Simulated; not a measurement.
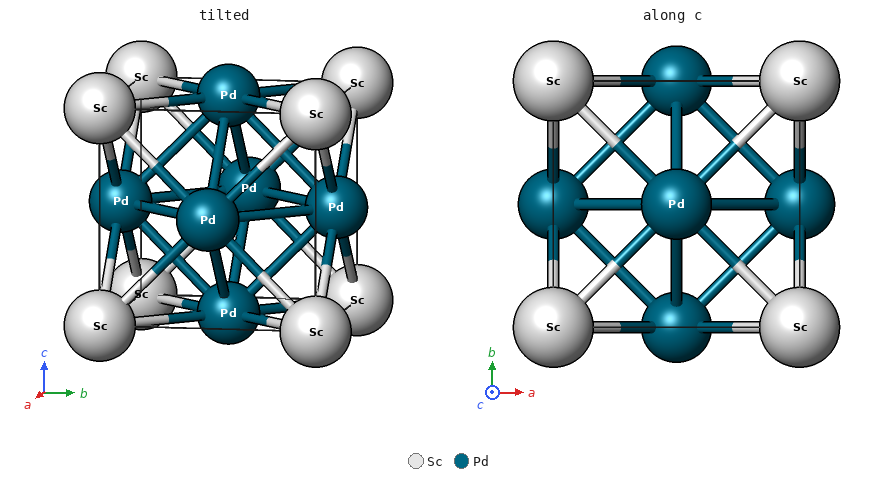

Drawn in the ball-and-stick manner and seen slightly off an axis and along the c axis. The conventional unit cell is drawn as a box.

ScPd₃, Cu₃Au (L1₂) type, space group Pm-3m (No. 221), a = 4.007 Å, b = 4.007 Å, c = 4.007 Å, α = 90.00°, β = 90.00°, γ = 90.00°. Its origin is a structure type known for this compound. The cell was then set to another volume. It was the input of a calculation with the program.

This one geometry was computed with an electronic-structure code (DFT, plane waves, PAW) at five levels of theory: PBE, PBEsol, LDA, PBE with spin-orbit coupling and r2SCAN.

> Which level gives the highest pressure at this volume, and what does that say about its equilibrium volume?

Highest: PBE (0.0 GPa) and PBE with spin-orbit coupling (0.0 GPa), which points to the largest equilibrium volume. Lowest, with the smallest volume: LDA (-12.1 GPa). Levels within 0.5 GPa of each other can't be told apart.

> How does the band gap change with the level of theory?

All levels give a metal.

> Collect the results in a table.

| level | cutoff (eV) | k-mesh of the run's cell | gap (eV) | pressure (GPa) |
| --- | --- | --- | --- | --- |
| PBE | 420 | 8×8×8 | metal | 0.0 |
| PBEsol | 420 | 8×8×8 | metal | -7.3 |
| LDA | 420 | 8×8×8 | metal | -12.1 |
| PBE with spin-orbit coupling | 420 | 8×8×8 | metal | 0.0 |
| r2SCAN | 500 | 8×8×8 | metal | -3.8 |

Gaps are taken on the k-mesh, the band path or extra points of each run.

Wall-clock times with 4 atoms in the input: PBE single point, 2 s; LDA single point, 2.6 s; PBEsol single point, 2.7 s; r2SCAN single point, 8.2 s; PBE single point with spin-orbit coupling, 33 s. They ran on 2 threads of Arm Neoverse V1. Launch command: `dft run input.yaml --threads 2 --pin off --max-ram 2662MiB --backend cpu --events-out ev --progress --plain --runs-dir out`. This isn't a like-for-like benchmark. The hosts were shared, and the program was a development build.
